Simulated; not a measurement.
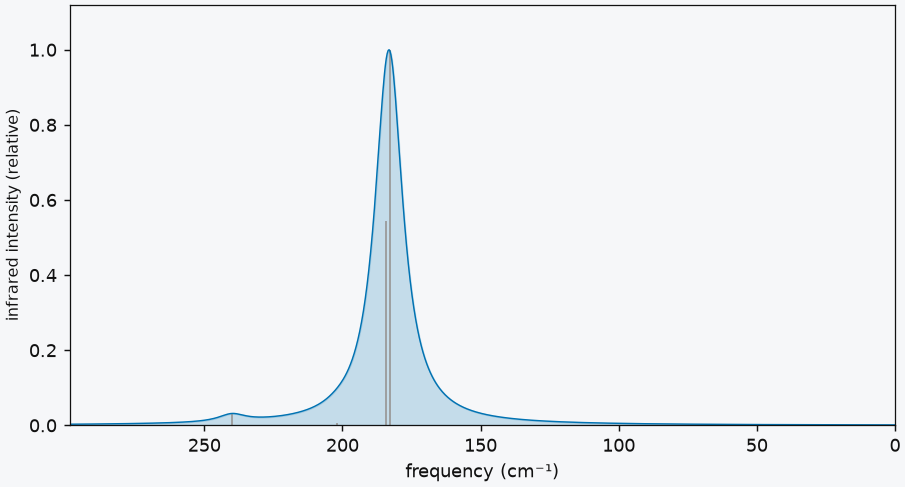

Computed with an electronic-structure code: infrared-active and silent optical phonons at the zone centre of an insulator with atoms at rest in the given cell, intensity summed over the level, zero macroscopic field, imaginary frequencies are negative; PAW. Level: PBE, no spin polarisation.

| setting | value |
| --- | --- |
| wave cutoff | 420 eV |
| k mesh | 6×6×6 |
| occupations | fixed |
| pressure | 0 GPa |

Starting cell:
```cif
data_structure
_symmetry_space_group_name_H-M 'P 1'
_symmetry_Int_Tables_number 1
_cell_length_a 9.5585
_cell_length_b 9.5585
_cell_length_c 9.5585
_cell_angle_alpha 21.793
_cell_angle_beta 21.793
_cell_angle_gamma 21.793
_cell_volume 105.50
loop_
_atom_site_label
_atom_site_type_symbol
_atom_site_fract_x
_atom_site_fract_y
_atom_site_fract_z
_atom_site_occupancy
Sr1 Sr 0.50000 0.50000 0.50000 1
Sr2 Sr 0.61241 0.61241 0.61241 1
Sr3 Sr 0.38759 0.38759 0.38759 1
O1 O 0.00000 0.00000 0.00000 1
O2 O 0.77707 0.77707 0.77707 1
O3 O 0.22293 0.22293 0.22293 1
```

Figure. Infrared spectrum of the zone-centre phonons for SrO, space group R-3m (No. 166) (cell built by us, not taken from a database). Lines are broadened by Lorentzians of 12 cm⁻¹ full width; the spectrum is scaled to its strongest line. These are zero-field (TO) frequencies; inactive modes don't show.

The strongest infrared line is at 182.7 cm⁻¹, followed by 184.1 (54 % of it).

Time and hardware: the PBE phonon run behind this took 15 min of wall time on one thread of Arm Neoverse V1, with a peak memory of 1.4 GiB. The command was `dft run input.yaml --threads 1 --pin off --max-ram 2560MiB --backend cpu --events-out ev --progress --plain --runs-dir out`. The host was shared, so the time is rough. The program was a development build.
